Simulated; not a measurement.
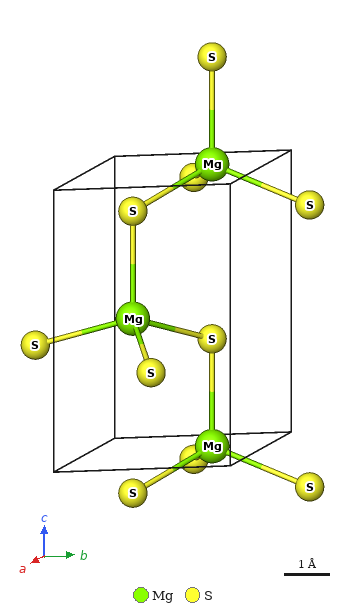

Reference structure: a crystal of MgS (built on the wurtzite type) at its r2SCAN-relaxed geometry. The picture is a ball-and-stick view of the cell of the calculation, seen slightly off an axis.

These are results of an electronic-structure code, DFT, PBE, plane waves, PAW, not measurements. Settings: plane-wave cutoff 420 eV; k-point mesh 12 × 12 × 4; occupations fermi dirac; smearing width 0.02 eV; no spin polarisation.

Change: The cell is strained by +4.0 % along c and none across it (volume +4.0 %). The atoms were relaxed with r2SCAN under that strain, and this is a single point on that geometry.

**Predict the response.**

Near-neighbour distances before and after: Mg–S 2.452 → 2.477 to 2.505 Å. The space group stays P6_3mc (No. 186). Energy change: +3.8 meV per atom. Pressure: 1.1 GPa before, −1.1 GPa after. The principal stresses (compression positive) are −2.4 GPa along c and −0.4 GPa across it. The forces stay under 0.01 eV/Å. The band gap: 3.47 eV before, 3.29 eV after.

The changed structure in the same view:

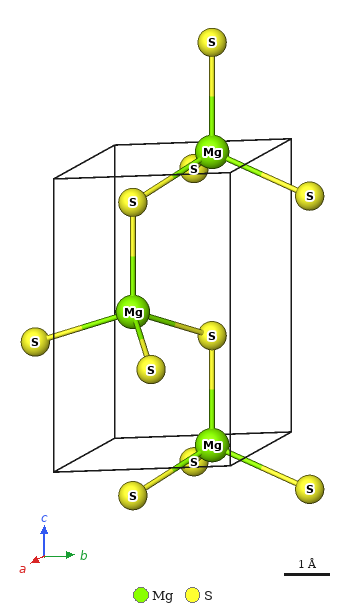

Timing: two timed runs behind this (PBE single point; inputs of 4 atoms) took 11 s of wall time each, on 2 threads (processor not recorded). The program was a development build.
